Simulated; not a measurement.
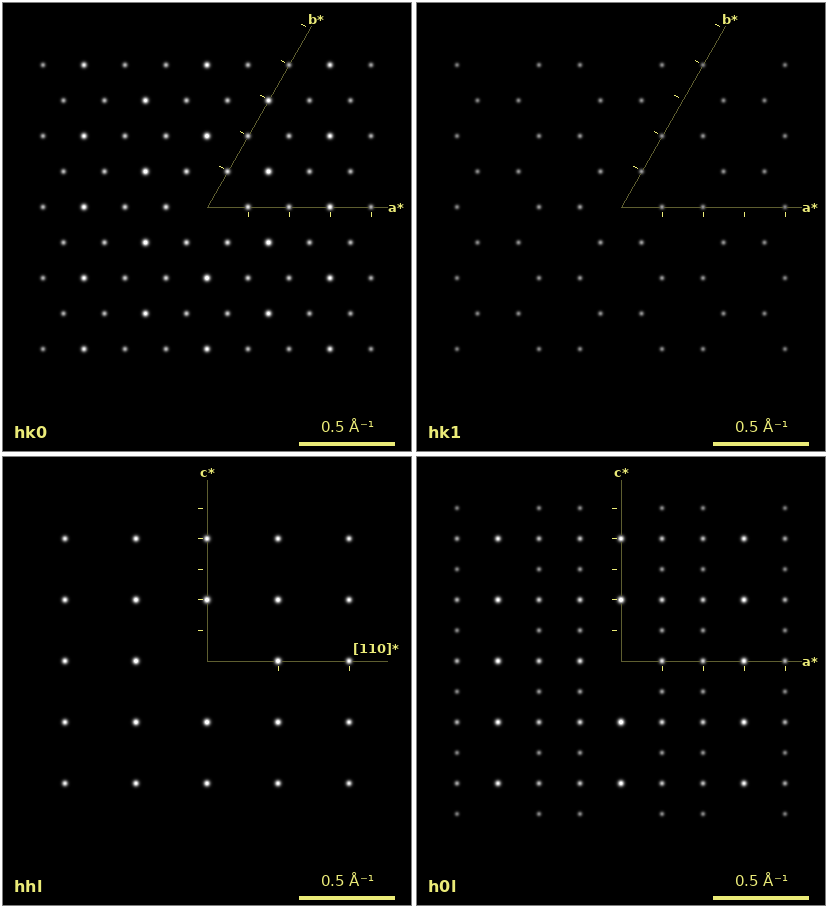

Four undistorted layers of reciprocal space, calculated for a single crystal (X-rays, kinematic |F|², B = 0.5 Å²). Tick marks count the reciprocal lattice steps of the conventional cell along each axis.

What cell do the layers give?

Answer. a* = 0.217, b* = 0.217, c* = 0.162 Å⁻¹, γ* = 60°; the cell is hexagonal with a = 5.32 Å, c = 6.18 Å (hexagonal axes).

Which reflection conditions do the layers show?

Answer. Reflections are present only under these conditions. hkl: no condition; hk0: no condition; h0l: no condition; hhl: l = 2n; 00l: l = 2n. The lattice is primitive (P). Further gaps, such as 0 3 1, 3 0 1, 3 0 3, come from atoms on special positions, not from the group's general conditions.

Which space groups fit?

Answer. The intensities have Laue symmetry 6/mmm (the hk0 layer shows 6mm, hk1 shows 6mm). With these conditions the candidates are P6_3mc (No. 186), P-62c (No. 190), P6_3/mmc (No. 194). Diffraction geometry alone does not choose among them; the structure has P6_3/mmc. The compound is ThSb. Structure: the end point of a relaxation at fixed volume with the program, DFT PBEsol, scalar-relativistic, plane waves, PAW; the starting structure was generated, so it need not be a known form of this composition.

Timing: a run of the PBEsol fixed-volume relaxation behind this (4 atoms in its input) needed 16 s (wall time) on 4 threads (processor not recorded). Command: `dft run input.yaml --threads 4 --pin off --max-ram 4096MiB --backend cpu --events-out ev --progress --plain --runs-dir out`. The program was a development build.
